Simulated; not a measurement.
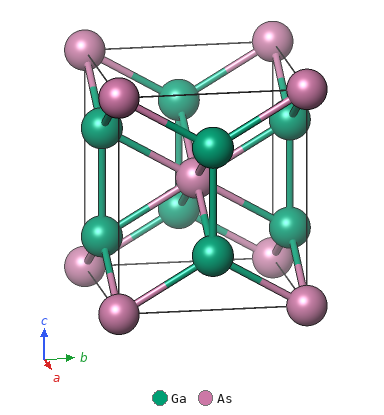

Drawn in the ball-and-stick manner and seen slightly off an axis. The edges of the conventional unit cell are marked. Cell: a = 4.88 Å, b = 4.88 Å, c = 5.72 Å, α = 90.00°, β = 90.00°, γ = 90.00°.

The initial geometry was a random cell made by a generator, so it need not be a real form of the compound. Earlier steps of the study may have refined or changed the cell and positions. The program was used for an electronic-structure calculation on it.

Question: What structure is drawn here?

Answer: The stoichiometry is Ga₂As. Symmetry: I4/mmm (No. 139), body-centred tetragonal lattice. The cell has 6 atoms, namely 4 Ga, 2 As. Ga is linked to four As and two Ga (about 2.8 Å to As, 2.9 Å to Ga). Each As atom has eight Ga in a distorted cubic arrangement at about 2.8 Å around it. The bonds build a three-dimensional framework.

Run with an electronic-structure code, DFT PBE, scalar-relativistic, plane waves, PAW and these settings: E_cut = 420 eV, k-points about 0.13 Å⁻¹ apart, Gaussian smearing of 0.1 eV, no spin polarisation.

Question: Does it come out as a metal, or with a gap?

Answer: No gap: in this calculation bands cross the Fermi level.

Question: State the Bader charges by element.

Answer: Ga +0.30 e; As -0.60 e.

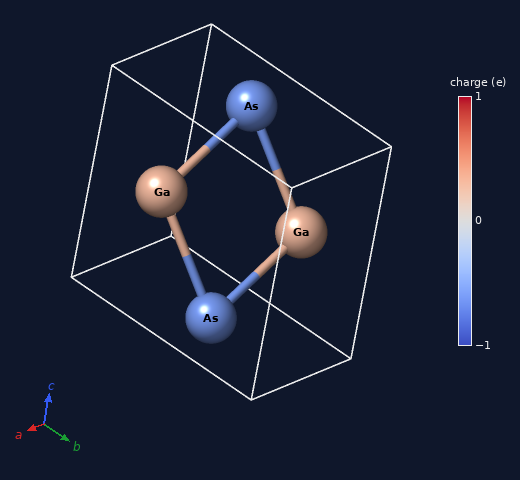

The atoms coloured by those charges. The run's cell of 3 atoms is drawn, so axes and origin can differ from the first picture.

Question: Is the structure relaxed at this level of theory?

Answer: Yes. All forces vanish to within 0.01 eV/Å. The pressure is 0.0 GPa, close to zero.

Time and hardware: the PBE single point behind this (3 atoms in its input) took 29 s (wall time) on one thread of AMD EPYC 9R45 (Zen 5), with a peak memory of 0.8 GiB. The command was `dft run input.yaml --threads 1 --pin off --max-ram 2560MiB --backend cpu --events-out ev --progress --plain --runs-dir out`. The host was shared, and the program was a development build.
